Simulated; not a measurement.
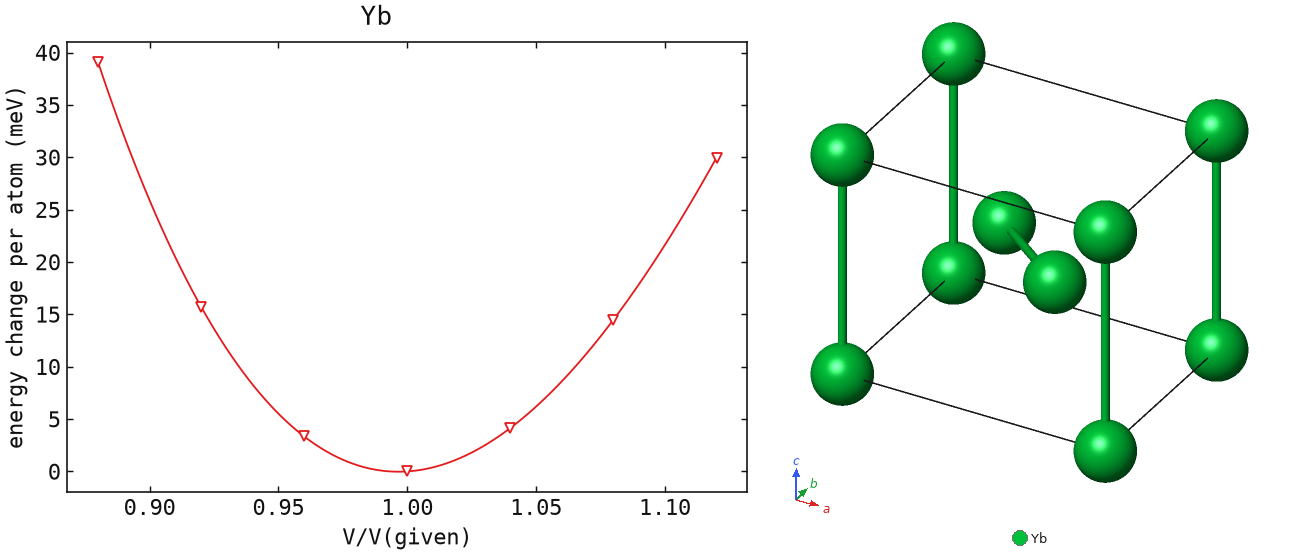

The plot gives the computed energy change per atom against V/V(given) for Yb, space group P6/mmm (No. 191). The conventional cell is drawn beside the plot.

Structure:
```
CELL_PARAMETERS angstrom
5.55833 0.00000 0.00000
-2.77917 4.81366 0.00000
0.00000 0.00000 3.29301
ATOMIC_POSITIONS crystal
Yb 0.00000 0.00000 0.00000
Yb 0.33333 0.66667 0.50000
Yb 0.66667 0.33333 0.50000
```

Calculation: plane-wave DFT, scalar-relativistic PAW made under PBE with cores redone for the functional, no dispersion; the given relaxed cell is scaled uniformly, energy at zero smearing counts from the unscaled cell, pressure at the given Fermi-Dirac smearing is positive in compression. Level: LDA, no spin polarisation.

- wave cutoff: 420 eV
- smearing width: 0.1 eV
- k mesh: 8×8×11

V(given) is 29.37 Å³/atom.

From this curve and the settings, what does the calculation give for the pressure at the same points?

The pressure falls from 4.17 GPa at V/V(given) 0.88 to −2.30 GPa at 1.12, and changes sign near 1.00.

```
V/V(given)  pressure (GPa)
      0.88            4.17
      0.92            2.51
      0.96            1.15
      1.00            0.02
      1.04           -0.91
      1.08           -1.67
      1.12           -2.30
```

Time and hardware: 7 timed runs behind this (inputs of 3 atoms) took 6.3 to 13 s of wall time each (median 8.6 s), on 2 threads of Arm Neoverse V1. The hosts were shared, so the times are rough. The program was a development build.
